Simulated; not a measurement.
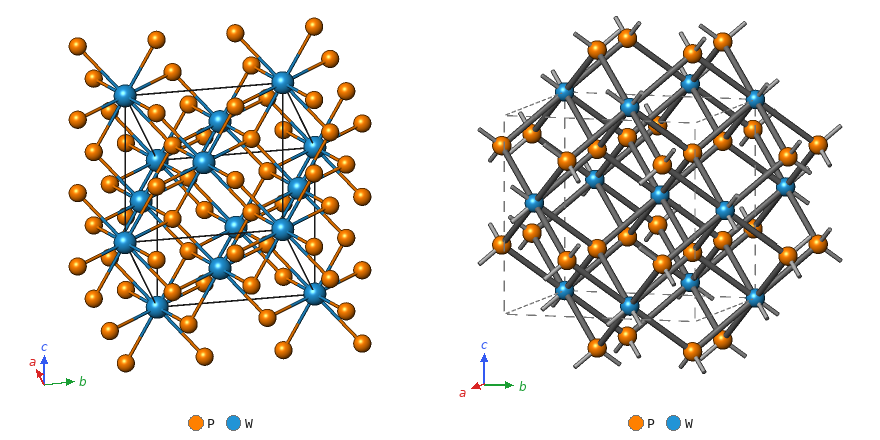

Left: the structure. Right: its underlying net. Nodes are coloured by element. Edges to nodes outside the piece are drawn as stubs.

System P2W (space group Fm-3m, No. 225); source of the atomic positions: the geometry relaxed with DFT PBE, scalar-relativistic, plane waves, PAW; the starting structure was generated, so it need not be a known form of this composition.

Bonds are taken as P–W below 2.9 Å; no other contact counts. Simplification: prune 0- and 1-connected atoms, fold 2-connected ones into links.

The result is a binodal (4,8)-connected, three-periodic net: P is a 4-connected node; W is an 8-connected node, in the ratio 2:1. It is the flu net, known from fluorite. It is a single net, without interpenetration.

| node | links | point symbol | coordination sequence |
| --- | --- | --- | --- |
| P | 4 | 4⁶ | 4 22 24 82 64 182 124 322 204 502 |
| W | 8 | 4¹²·6¹²·8⁴ | 8 12 48 42 128 92 248 162 408 252 |

The PBE cell relaxation behind this (3 atoms in its input) took 16 s on one thread (processor not recorded). The program was a development build.
